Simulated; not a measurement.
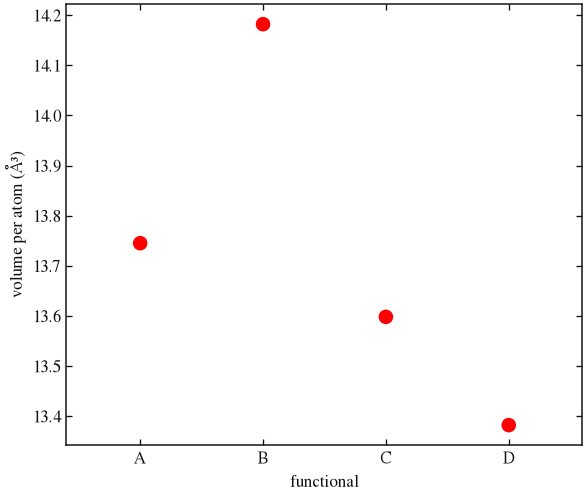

Plotted: volume per atom by functional for SnO₂. The labels are replaced by letters. In alphabetical order the cases are: LDA; PBE; PBEsol; r2SCAN.

Calculation: relaxed lattice of one prototype by several density functionals, zero stress, symmetry kept, spin-unpolarised plane waves.

prototype anatase; atoms in cell 6; periodic directions 3.

Q: Which letter stands for which functional?

A: A: PBEsol (13.7 Å³); B: PBE (14.2 Å³); C: r2SCAN (13.6 Å³); D: LDA (13.4 Å³).

Time and hardware: 4 timed runs behind this (inputs of 6 atoms) took 15 to 31 s of wall time each, on 2 threads of AMD EPYC 7R13 (Zen 3). The hosts were shared, and the program was a development build.
